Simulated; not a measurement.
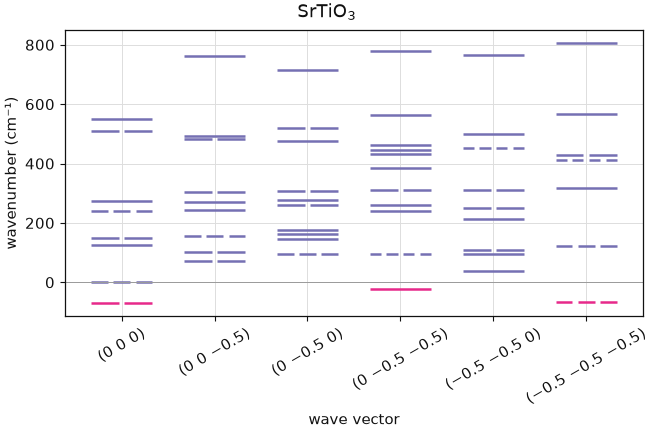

The figure shows the phonon frequencies at several wave vectors (in fractions of the reciprocal vectors of the given cell) for SrTiO₃, space group P4mm (No. 99) (cell built by us, not taken from a database). Imaginary frequencies are drawn as negative.

The given structure:
```xyz
5
Lattice="3.9262 0.0000 0.0000 0.0000 3.9262 0.0000 0.0000 0.0000 3.9870" Properties=species:S:1:pos:R:3 pbc="T T T"
Sr    1.9631    1.9631    2.0253
Ti    0.0000    0.0000    0.0403
O     1.9631    0.0000    3.8890
O     0.0000    1.9631    3.8890
O     0.0000    0.0000    1.8940
```

Calculation: harmonic phonon frequencies at the irreducible points of a q mesh with atoms at rest in the given cell, q in fractions of the reciprocal cell vectors, no long-range term at q = 0, imaginary frequencies are negative, the first points where there are many; plane waves with PAW datasets. Level: PBE, no spin polarisation.

- wave cutoff: 420 eV
- k mesh: 8×8×8
- occupations: fixed
- pressure: 0 GPa
- phonon method: linear response
- q mesh: 2×2×2

### What do the frequencies say about stability?

Imaginary modes appear at (0 0 0), (0 −0.5 −0.5) and (−0.5 −0.5 −0.5), the softest at 69.9i cm⁻¹, so the structure is dynamically unstable.

### What is the highest frequency?

The highest mode among the wave vectors computed lies at 806.0 cm⁻¹, at (−0.5 −0.5 −0.5) (at the zone centre itself the field of polar modes is left out).

Limits of the calculation: vibrations at or below zero.

The PBE phonon run behind this took 32 min (wall time) on one thread of Arm Neoverse V1, with a peak memory of 1.7 GiB. Launch command: `dft run input.yaml --threads 1 --pin off --max-ram 2560MiB --backend cpu --events-out ev --progress --plain --runs-dir out`. The host was shared, and the program was a development build.
